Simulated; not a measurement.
# Sn4As3: what the fields show

```xyz
7
Lattice="5.9431 0.0000 0.0000 -2.9715 5.1468 0.0000 0.0000 0.0000 5.7528" Properties=species:S:1:pos:R:3 pbc="T T T"
Sn    0.0000    3.4312    0.0000
Sn    2.9716    1.7156    0.0000
Sn    0.0000    0.0000    2.8764
Sn    0.0000    0.0000    0.0000
As    3.1545    0.0000    2.8764
As   -1.5772    2.7318    2.8764
As    1.3943    2.4150    2.8764
```

Space group P-62m; a structure generated by program, which may or may not match a known phase; computed without spin polarisation.

These are results of DFT PBE, scalar-relativistic, plane waves, PAW, not measurements.

The density is the valence pseudo-density of a PAW calculation; it isn't the true density close to the nuclei.

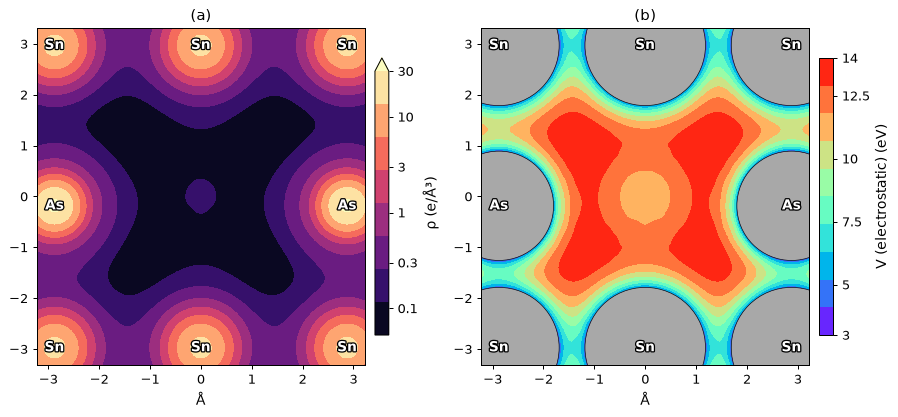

Figure 1. (a) valence charge density (pseudo); (b) electrostatic potential (local pseudopotential plus Hartree) felt by an electron on the (11̄0) plane of the conventional cell. Grey discs cover the atomic cores in the potential map.

**Read the bonding off the picture.**

- The plane passes through Sn and As nuclei.
- Sn–As (2.79 Å): ρ at the midpoint is about 0.32 e/Å³.
- Sn–Sn (2.88 Å): ρ is about 0.31 e/Å³ halfway.
- Sn–As (3.15 Å): ρ at the midpoint is about 0.16 e/Å³.
- Between the atoms the lowest density in this plane is 0.05 e/Å³.
- Outside the cores the potential energy rises away from the atoms and is highest about 2.0 Å from the nearest atoms; its zero is arbitrary.

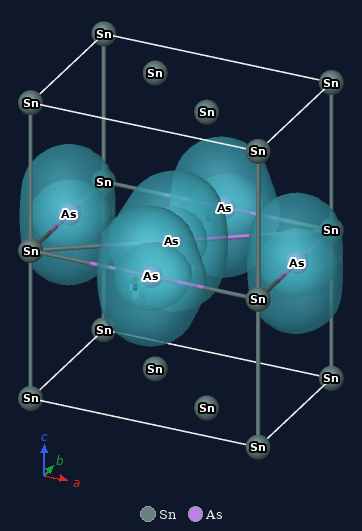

Figure 2. Isosurface of the electron localisation function at 0.6 (cyan), seen slightly off an axis. Core shells and regions of very low density are left out. Sticks mark near contacts.

**Identify the bonds, lone pairs and shells in this picture.**

At this value the surface marks out three regions wrapped around As (the valence shell of each), counted in one cell of 7 atoms. Any copies at cell faces, edges or corners count once.


Sn–As (2.79 Å): the ELF is about 0.50 at the midpoint. Sn–Sn (2.88 Å): the ELF reaches about 0.55 near the midpoint.

**Does the calculation make it a metal, or give it a gap?**

It has no gap at the Fermi level in this calculation.

The PBE cell relaxation behind this (7 atoms in its input) took 3 min on one thread of Intel Xeon Platinum 8259CL (Skylake/Cascade Lake), with a peak memory of 0.66 GiB. Launch command: `dft run input.yaml --threads 1 --pin off --max-ram 2560MiB --backend cpu --events-out ev --progress --plain --runs-dir out`. The host was shared, so the time is rough. The program was a development build.
